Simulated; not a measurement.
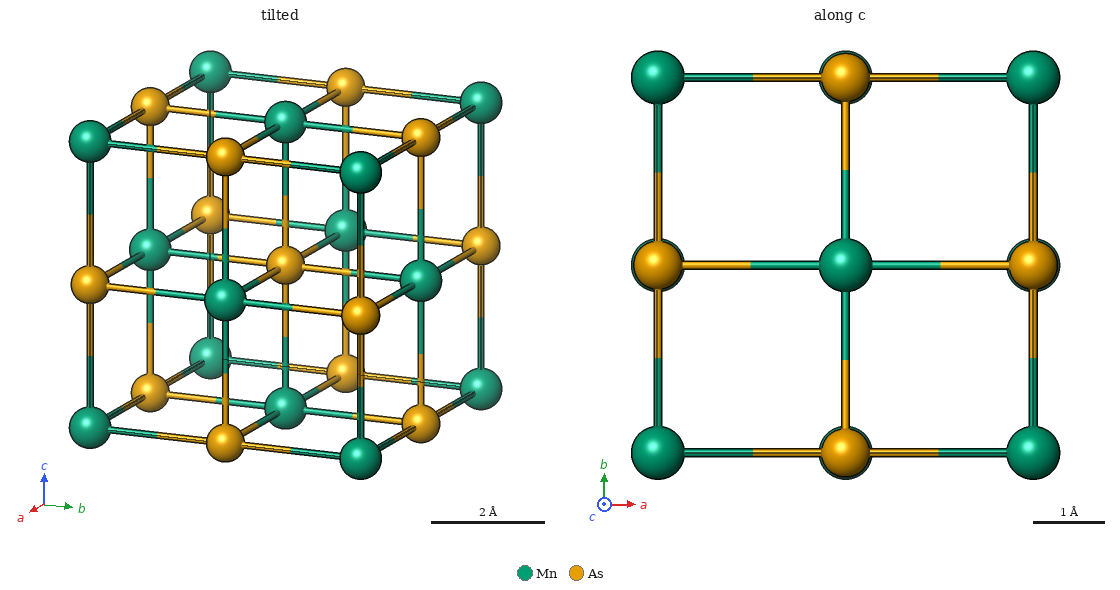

The crystal in a ball-and-stick representation, seen slightly off an axis and along the c axis. The lines enclose the conventional unit cell; boundary atoms appear with their images. Cell: a = 5.29 Å, b = 5.29 Å, c = 5.29 Å, α = 90.00°, β = 90.00°, γ = 90.00°.

What is drawn is a generated cell, made by putting these elements into a known structure type (the compound may or may not exist in this form); it hasn't been relaxed. The program was used for an electronic-structure calculation on it.

Describe the arrangement of the atoms.

Answer. The formula is MnAs. Its lattice is face-centred cubic, its space group Fm-3m (No. 225). Type of structure: rock salt (NaCl type). One cell contains 4 Mn, 4 As, 8 atoms in all. Mn bonds to six As in an octahedral arrangement at about 2.6 Å. Each As atom has six Mn in an octahedral arrangement at about 2.6 Å around it. The bonds build a three-dimensional framework.

Level of theory and settings: unnamed code, DFT, PAW plane waves, PBE, a cutoff energy of 420 eV, k-points about 0.28 Å⁻¹ apart, Fermi-Dirac smearing of 0.061 eV, collinear spins.

Which atoms carry magnetic moments in this run, and how do they order?

Answer. The state reached is ferromagnetic. Sizes: Mn 3.8 μB; net moment 7.7 μB in the run's cell of 4 atoms.

How large a gap does the method give, if there is one?

Answer. A metal: bands cross the Fermi level.

How are the electrons shared out in a Bader analysis?

Answer. Mn +0.82 e; As -0.82 e.

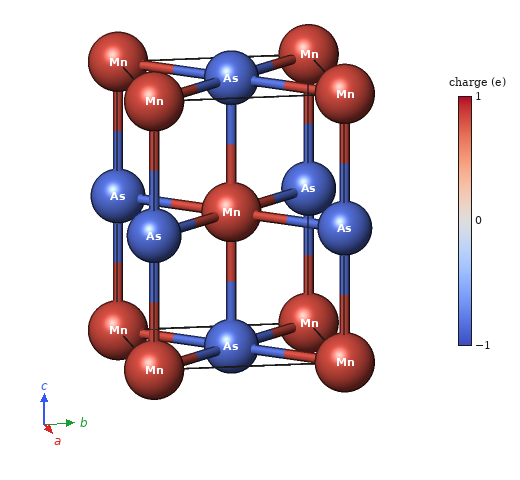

The atoms coloured by those charges. The run's cell of 4 atoms is drawn, so axes and origin can differ from the first picture.

Is the structure relaxed at this level of theory?

Answer. No. All forces vanish to within 0.01 eV/Å. The pressure is -4.5 GPa, so the cell would contract.

Cost: the run behind this (4 atoms in its input) needed 27 s of wall time on one thread (processor not recorded). Launch command: `dft run input.yaml --threads 1 --pin off --max-ram 2560MiB --backend cpu --events-out ev --progress --plain --runs-dir out`. The program was a development build.
